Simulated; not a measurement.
System: Ir (space group Fd-3m).

How it was computed, with an electronic-structure code: plane-wave DFT, scalar-relativistic PAW made under PBE with cores redone for the functional, no dispersion; the given relaxed cell is scaled uniformly, energy at zero smearing counts from the unscaled cell, pressure at the given Fermi-Dirac smearing is positive in compression. All runs: no spin polarisation.

smearing width 0.1 eV; k mesh 11×11×11.

Settings that differ: r2SCAN: wave cutoff 500 eV; PBE: wave cutoff 420 eV; V(given) differs: r2SCAN 21.11 Å³/atom, PBE 21.60 Å³/atom.

Predict the energy change per atom against V/V(given), with one curve for each functional. The cases: r2SCAN; PBE.

The fitted equilibrium volumes, smallest first, are r2SCAN 21.07, PBE 21.56 Å³/atom. The fitted bulk moduli, smallest first, are PBE 185, r2SCAN 203 GPa.

r2SCAN:
```
V/V(given)  energy change per atom (meV)
      0.88                           241
      0.92                            96
      0.96                            21
      1.00                             0
      1.04                            22
      1.08                            77
      1.12                           159
```

PBE:
```
V/V(given)  energy change per atom (meV)
      0.88                           224
      0.92                            90
      0.96                            20
      1.00                             0
      1.04                            20
      1.08                            72
      1.12                           147
```

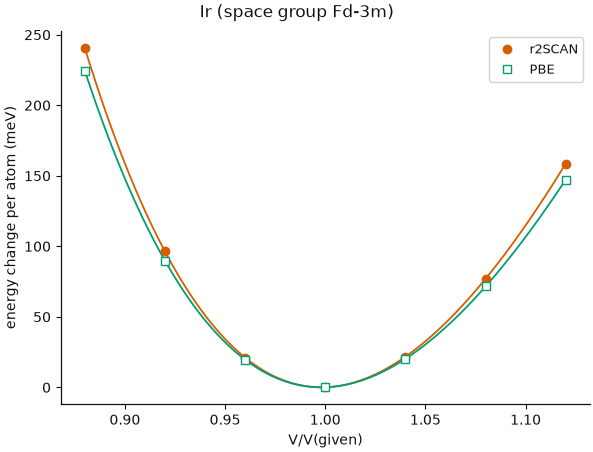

Wall time of the runs with 2 atoms in the input: PBE equation of state (7 runs), 3.2 to 6.2 s each; r2SCAN equation of state (7 runs), 5.9 to 14 s each. They ran on one thread of Intel Xeon Platinum 8259CL (Skylake/Cascade Lake). Launch command: `dft run input.yaml --threads 1 --pin off --max-ram 3584MiB --backend cpu --events-out ev --progress --plain --runs-dir out`. This isn't a like-for-like benchmark. The hosts were shared, and the program was a development build.
